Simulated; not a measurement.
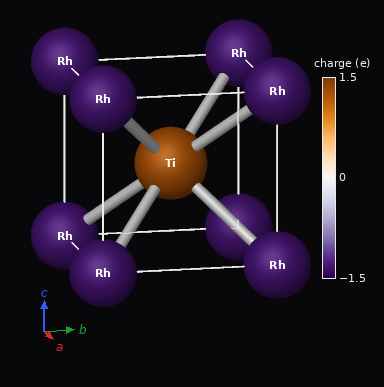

Drawn in the ball-and-stick manner and seen slightly off an axis. The edges of the simulation cell are marked. The atoms of this TiRh cell are coloured by their Bader charge.

Level of theory and settings: unnamed code, DFT PBE, scalar-relativistic, plane waves, PAW, cutoff 420 eV, an 18×18×18 sampling of the Brillouin zone, Gaussian smearing of 0.1 eV, no spin polarisation.

### Interpret the colouring.

Most positive: Ti; most negative: Rh. Charges: about Ti +1.3 e; Rh -1.3 e.

It goes back to a structure type filled with these elements by a generator (whether the compound takes this form wasn't checked). Earlier steps of the study, as a rule a relaxation of our own, may have changed the cell and positions, so they can lie some per cent off the listed ones. An electronic-structure calculation with the program was run on it.

Run time: the PBE single point behind this (2 atoms in its input) took 49 s of wall time on one thread of Intel Xeon at 2.5 GHz (Skylake/Cascade Lake), with a peak memory of 0.45 GiB. The host was shared with other jobs. The program was a development build.
